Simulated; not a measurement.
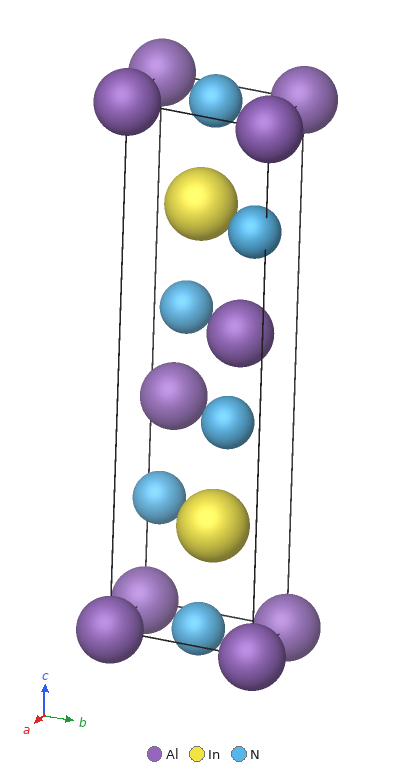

This spheres-only model is shown slightly off an axis. Atoms at the boundary of the cell (the run's own, in a reduced setting) (the box) are drawn once for each face, edge or corner they touch.

```
CELL_PARAMETERS angstrom
0.00000 -3.10681 0.00000
3.10681 0.00000 0.00000
-1.55340 1.55340 10.91824
ATOMIC_POSITIONS crystal
Al 0.00000 0.00000 0.00000
Al 0.20440 0.20440 0.40879
Al 0.79560 0.79560 0.59121
In 0.60315 0.60315 0.20630
In 0.39685 0.39685 0.79370
N 0.10280 0.10280 0.20559
N 0.70643 0.70643 0.41286
N 0.29357 0.29357 0.58714
N 0.89720 0.89720 0.79441
N 0.50000 0.50000 0.00000
```

The numbers come from DFT PBE, scalar-relativistic, plane waves, PAW, using wavefunction cutoff 420 eV, k-points about 0.24 Å⁻¹ apart, Gaussian smearing of 0.02 eV, no spin polarisation.

**State the Bader charges by element.**

Al +2.37 to +2.41 e; In +1.63 e; N -2.30 to -1.86 e.

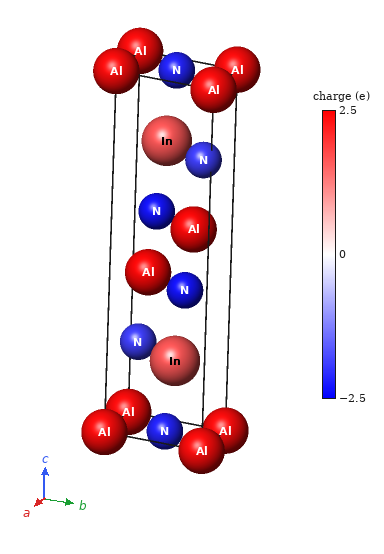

The atoms coloured by those charges.

Its origin is a structure type filled with these elements by a generator (whether the compound takes this form wasn't checked). Earlier steps of the study may have refined or changed the cell and positions. A calculation with the program used it as input.

Time and hardware: the PBE single point behind this (10 atoms in its input) took 5.7 min on one thread of Arm Neoverse V1, with a peak memory of 1.6 GiB. Command: `dft run input.yaml --threads 1 --pin off --max-ram 2560MiB --backend cpu --events-out ev --progress --plain --runs-dir out`. The host was shared, so the time is rough. The program was a development build.
